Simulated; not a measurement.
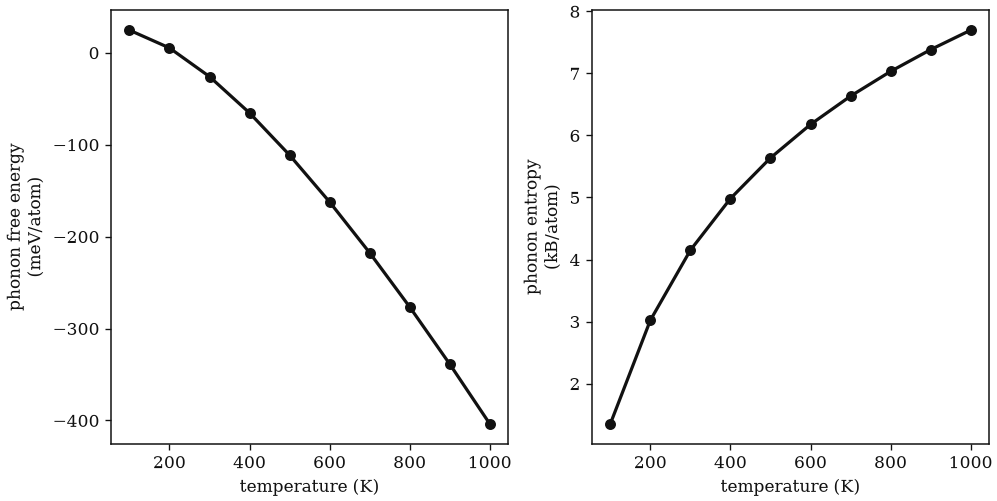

Caption: Phonon free energy and phonon entropy against temperature for ZrGeTe, space group P4/nmm (No. 129) (cell built by us, not taken from a database).

The phonon free energy falls from 25 meV/atom at temperature 100 K to −404 meV/atom at 1000 K. The phonon entropy rises from 1.352 kB/atom at temperature 100 K to 7.697 kB/atom at 1000 K. The zero point phonon energy is 28.5 meV/atom.

Calculation: plane-wave density functional theory, PAW datasets, Gaussian smearing 0.15 eV: harmonic lattice thermodynamics at fixed volume from displacements in the supercell given; kB is Boltzmann's constant. Level: PBEsol, no spin polarisation.

```tsv
setting	value
PAW set	soft_2
wave cutoff	420 eV
symmetry use	detected
k mesh of unit cell	10×10×4
supercell	(2, 2, 1)
```

Structure:
```
Zr Ge Te
1.0
     3.82814    0.00000    0.00000
     0.00000    3.82814    0.00000
     0.00000    0.00000    8.64407
Zr Ge Te
2 2 2
Cartesian
  1.9141 0.0000 2.1321
  0.0000 1.9141 6.5120
  0.0000 0.0000 0.0000
  1.9141 1.9141 0.0000
  1.9141 0.0000 5.3765
  0.0000 1.9141 3.2676
```

Limits of the calculation: a metal or a gap under 0.1 eV, low and unstable modes depend on mesh and smearing.

The PBEsol phonon run behind this took 14 min (wall time) on 4 threads of Intel Xeon at 2.5 GHz (Skylake/Cascade Lake), with a peak memory of 5.1 GiB. The command was `dft run input.yaml --threads 4 --pin off --max-ram 7168MiB --backend cpu --events-out ev --progress --plain --runs-dir out`. The host was shared, so the time is rough. The program was a development build.
